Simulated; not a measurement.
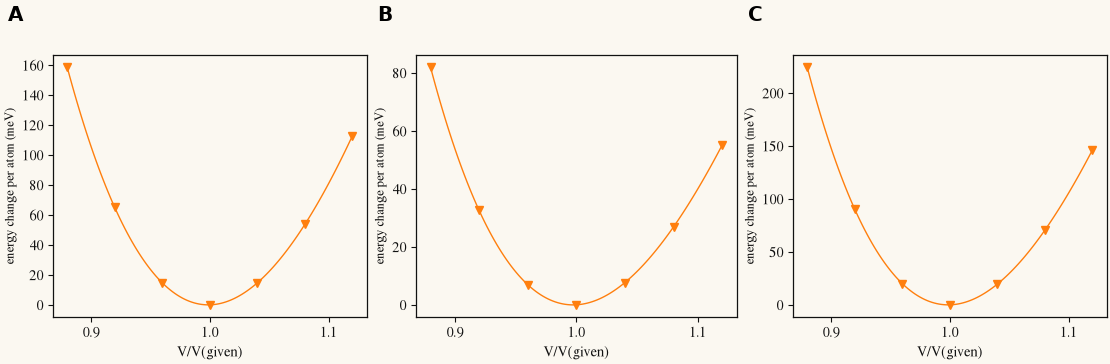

Each panel shows the energy change per atom against V/V(given) for one of these solids: Nb, P6_3/mmc (No. 194), 19.0 Å³/atom; Ru, P6/mmm (No. 191), 14.3 Å³/atom; Te, Im-3m (No. 229), 29.3 Å³/atom.

Computed with an electronic-structure code: plane-wave DFT, scalar-relativistic PAW made under PBE with cores redone for the functional, no dispersion; the given relaxed cell is scaled uniformly, energy at zero smearing counts from the unscaled cell, pressure at the given Fermi-Dirac smearing is positive in compression. Level: RPBE, no spin polarisation.

> Match the panels to the solids.

A is Nb (energy change per atom from 0 meV to 159 meV, V0 18.99 Å³/atom, B0 155 GPa); B is Te (energy change per atom from 0.00 meV to 81.97 meV, V0 29.18 Å³/atom, B0 50.5 GPa); C is Ru (energy change per atom from 0 meV to 224 meV, V0 14.31 Å³/atom, B0 278 GPa).

Run times: 21 timed runs behind this (RPBE equation of state) took 0.86 to 7.1 s of wall time each (median 4 s), on 2 threads of Intel Xeon Platinum 8375C (Ice Lake) or Intel Xeon Platinum 8488C (Sapphire Rapids), where recorded. Some hosts were shared, and the program was a development build.
